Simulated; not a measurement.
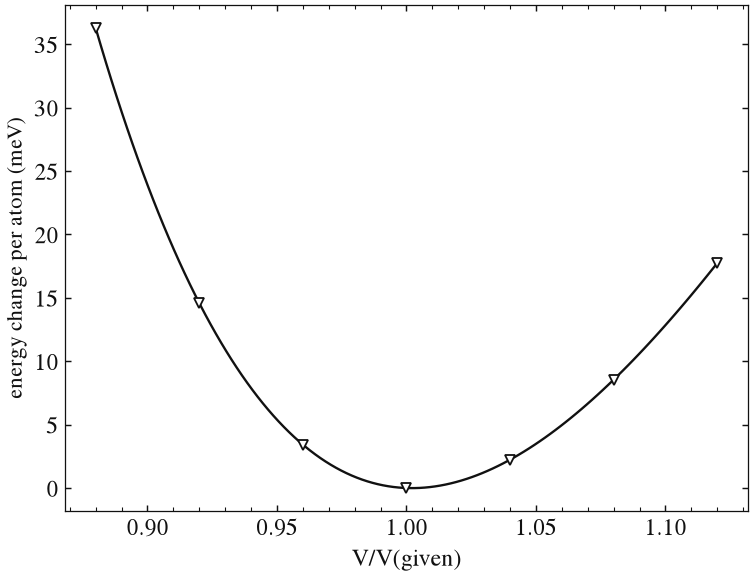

Energy change per atom against V/V(given) for Zn, space group Im-3m (No. 229).

V(given) is 17.39 Å³/atom.

A third-order Birch–Murnaghan fit gives V0 = 17.42 Å³/atom, B0 = 31.9 GPa. The energy change per atom is 36.27 meV at V/V(given) 0.88 and 17.74 meV at 1.12; the lowest computed point is at V/V(given) 1.00 (0.00 meV), and no other minimum shows.

How it was computed, with an electronic-structure code: plane-wave DFT, scalar-relativistic PAW made under PBE with cores redone for the functional, no dispersion; the given relaxed cell is scaled uniformly, energy at zero smearing counts from the unscaled cell, pressure at the given Fermi-Dirac smearing is positive in compression. Level: BLYP, no spin polarisation.

```csv
setting,value
wave cutoff,420 eV
smearing width,0.1 eV
k mesh,15×15×15
```

Cell as given: a = 2.827 Å, b = 2.827 Å, c = 2.827 Å, α = 109.47°, β = 109.47°, γ = 109.47°; 1 atom.

Input of one of the runs behind the figure:
```
crystal:
  lattice:
    - [-1.6099489165, 1.6099489165, 1.6099489165]
    - [1.6099489165, -1.6099489165, 1.6099489165]
    - [1.6099489165, 1.6099489165, -1.6099489165]
  atoms:
    - { symbol: Zn, position: [0.0, 0.0, 0.0] }
hamiltonian:
  xc: blyp
  pseudopotentials:
    kind: paw
    paw:
      Zn: "pseudopotentials/Zn.paw"
basis:
  ecutwfc: 420
  fft_grid_basis: typed
kpoints:
  mp_grid: { grid: [15, 15, 15], shift: [0, 0, 0] }
magnetization:
  spin_polarized: false
scf:
  occupations: { method: fermi_dirac, width: 0.1 }
  lower_state_search: "off"
output:
  stress: true
```

Run times: 7 timed runs behind this (BLYP equation of state) took 0.98 to 1.8 s of wall time each (median 1.2 s), on 2 threads of Intel Xeon Platinum 8375C (Ice Lake). The hosts were shared with other jobs. The program was a development build.
